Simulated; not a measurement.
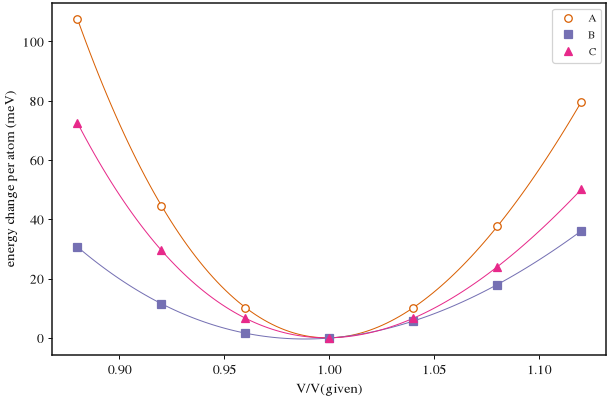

The plot gives the computed energy change per atom against V/V(given), with one curve for each element, for Se, Ta and Ti (all in space group Fd-3m (No. 227)). The labels are replaced by letters.

Method: plane-wave DFT, scalar-relativistic PAW made under PBE with cores redone for the functional, no dispersion; the given relaxed cell is scaled uniformly, energy at zero smearing counts from the unscaled cell, pressure at the given Fermi-Dirac smearing is positive in compression. Level: PBEsol, no spin polarisation.

```json
{"setting": "wave cutoff", "value": "420 eV"}
{"setting": "smearing width", "value": "0.1 eV"}
```

> Which letter stands for which compound?

A: Ta; B: Ti; C: Se.

Time and hardware: 21 timed runs behind this (PBEsol equation of state) needed 0.91 to 2.3 s of wall time each (median 1 s), on 2 threads of Arm Neoverse V1 or Arm Neoverse V2 (where recorded). Some shared hosts; development build.
